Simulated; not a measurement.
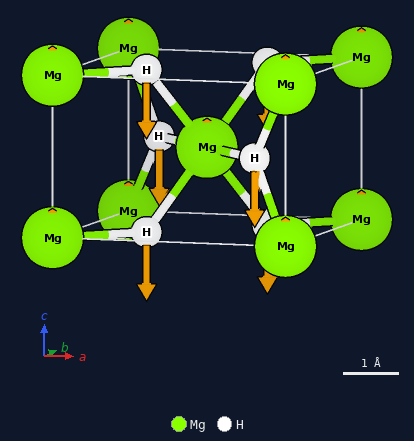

One vibrational mode of crystalline MgH2 (a generated structure) at the zone centre. The orange arrows are the displacements of the atoms (eigenvector over the root of the mass), of arbitrary overall length and sign. A ball-and-stick model of the cell of the calculation, seen slightly off an axis.

The calculation used DFT PBE, scalar-relativistic, plane waves, PAW.

Input file:
```yaml
crystal:
  lattice:
    - [4.5168034799, 0.0, 0.0]
    - [0.0, 4.5168034799, 0.0]
    - [0.0, 0.0, 3.0132594083]
  atoms:
    - { symbol: Mg, position: [0.5, 0.5, 0.5] }
    - { symbol: Mg, position: [0.0, 0.0, 0.0] }
    - { symbol: H, position: [0.6955940926, 0.6955940926, 0.0] }
    - { symbol: H, position: [0.8044059074, 0.1955940926, 0.5] }
    - { symbol: H, position: [0.3044059074, 0.3044059074, 0.0] }
    - { symbol: H, position: [0.1955940926, 0.8044059074, 0.5] }
basis:
  ecutwfc: 420
kpoints:
  mp_grid: { grid: [6, 6, 8] }
hamiltonian:
  xc: pbe
scf:
  occupations: { method: fixed }
output:
  eigenvalues: true
phonons:
  method: dfpt
  dielectric: true
  rigid_motions: translations
  eigenvectors: true
  qmesh: [2, 2, 2]
  temperatures: { t_max: 1000, t_step: 100 }
  qpath:
    path:
      - [[0.0, 0.0, 0.0], [0.0, 0.5, 0.0], [0.5, 0.5, 0.0], [0.0, 0.0, 0.0], [0.0, 0.0, 0.5], [0.0, 0.5, 0.5], [0.5, 0.5, 0.5], [0.0, 0.0, 0.5]]
      - [[0.0, 0.5, 0.0], [0.0, 0.5, 0.5]]
      - [[0.5, 0.5, 0.0], [0.5, 0.5, 0.5]]
    npoints: 8
```

Run as
```bash
dft run input.yaml --threads 1 --pin off --max-ram 2560MiB --backend cpu --events-out ev --progress --plain --runs-dir out
```

Frequencies are those without the non-analytic (LO–TO) term.

Give the symmetry, activity and frequency of this mode.

This is the A₂u mode at 850 cm⁻¹, optical level 6 of 11, counted from below, infrared-active by symmetry. The H sublattice moves against the Mg sublattice, along c; it stretches short H–Mg bonds (1.96 Å); the kinetic energy is shared as H 92 %, Mg 8 %. Its infrared intensity is 96 (D/Å)²/amu.

Time and hardware: the PBE phonon run behind this took 3.7 min of wall time on one thread of Intel Xeon at 2.7 GHz, with a peak memory of 0.84 GiB. The host was shared with other jobs. The program was a development build.
